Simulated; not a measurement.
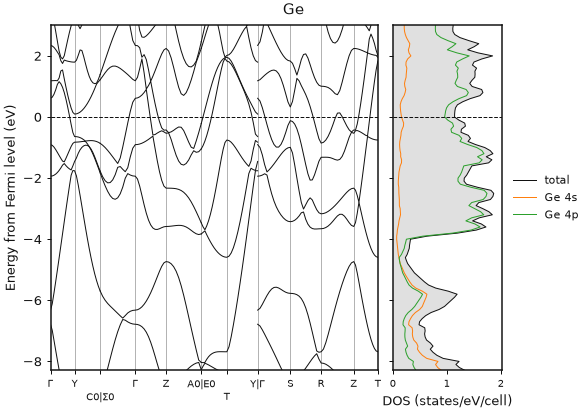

Band structure and density of states of Ge, space group Cmmm (No. 65), 3 atoms in the cell. Computed with an electronic-structure code: DFT PBE, scalar-relativistic, plane waves, PAW, no spin polarisation, 12×12×12 k mesh, 420 eV cutoff, Gaussian smearing of 0.1 eV. Energies are counted from the Fermi level. The partial curves are projected on Löwdin-orthogonalised atomic shells.

A metal: 2 bands cross the Fermi level along this path. At T the nearest levels lie 0.75 eV below and 1.83 eV above the Fermi level. The density of states at the Fermi level is about 1.2 per eV and cell (mean within 0.25 eV), or 0.4 per atom. By projected weight, the states within 0.3 eV of the Fermi level are Ge 4p (85 %) and Ge 4s (15 %).

The structure is an invented one, so it need not be a known or stable phase.

Time and hardware: the PBE single point behind this (3 atoms in its input) took 87 s of wall time on one thread of Arm Neoverse V2, with a peak memory of 0.89 GiB. The host was shared, and the program was a development build.
